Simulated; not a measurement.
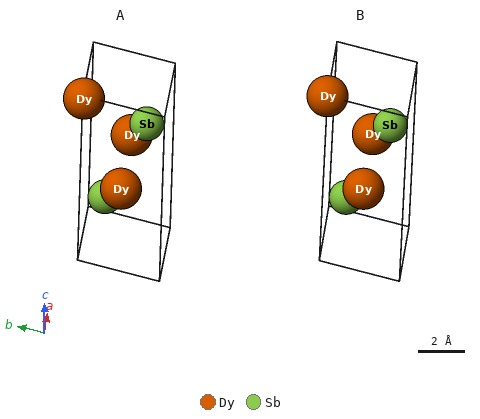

Two geometries of crystalline DySb (a generated structure, set up in P1) (coarse preliminary run), drawn at one scale. One is the start of a relaxation, the other its converged end. Style: spheres-only. Shown: the cell of the calculation, reduced to other axes, from a free direction. Lengths and directions refer to the drawn axes.

The calculation used DFT PBE, scalar-relativistic, plane waves, PAW; 4f electrons in the core of a trivalent norm-conserving potential. Settings: plane-wave cutoff 630 eV; k-point mesh 6 × 6 × 6; occupations gaussian; smearing width 0.2 eV; no spin polarisation; cell and atoms relaxed; force threshold 0.025 eV/Å; at most 60 steps.

Which of the two is the end point?

Structure B is the relaxed one. The atom that moves furthest relative to the cell is a Dy atom (0.14 Å roughly along [−2 2 3]). Largest moves by element: Dy 0.14 Å, Sb 0.11 Å. The drawn cell changes as follows: a 4.328 → 4.374 Å (+1.1 %), b 4.395 → 4.374 Å (−0.5 %), c unchanged at 7.574 Å, α 88.8° → 90.0°, β 73.8° → 73.3°, γ 62.1° → 60.1°; the volume changes by −2.3 %. Among the contacts that change: Dy–Sb 3.350 → 3.098 Å, Dy–Sb 3.325 → 3.097 Å, Dy–Sb 2.944 → 3.094 Å, Dy–Sb 3.229 → 3.098 Å. Bond angles that change, for instance: Sb–Dy–Sb 97.8° → 90.2°, Dy–Sb–Dy 97.8° → 90.2°, Sb–Dy–Sb 172.4° → 180.0°. Within 0.06 Å the space group is P1 at the start and Fm-3m at the end; at a tighter tolerance small leftover displacements or strains of the cell lower it. The energy falls by 59.6 meV per atom in 2 accepted moves (3 points after the start). Largest force component: 0.87 eV/Å at the start, 0.0077 eV/Å at the end. The pressure goes from −0.41 to −0.01 GPa. The SCF was repeated once at an unchanged geometry on a basis and grid sized afresh for the cell, which shifted the energy by 0.1 meV per atom at most. The run took 5.3 min on 1 thread of Arm Neoverse V1, with other jobs on the host, peak memory 0.8 GiB.
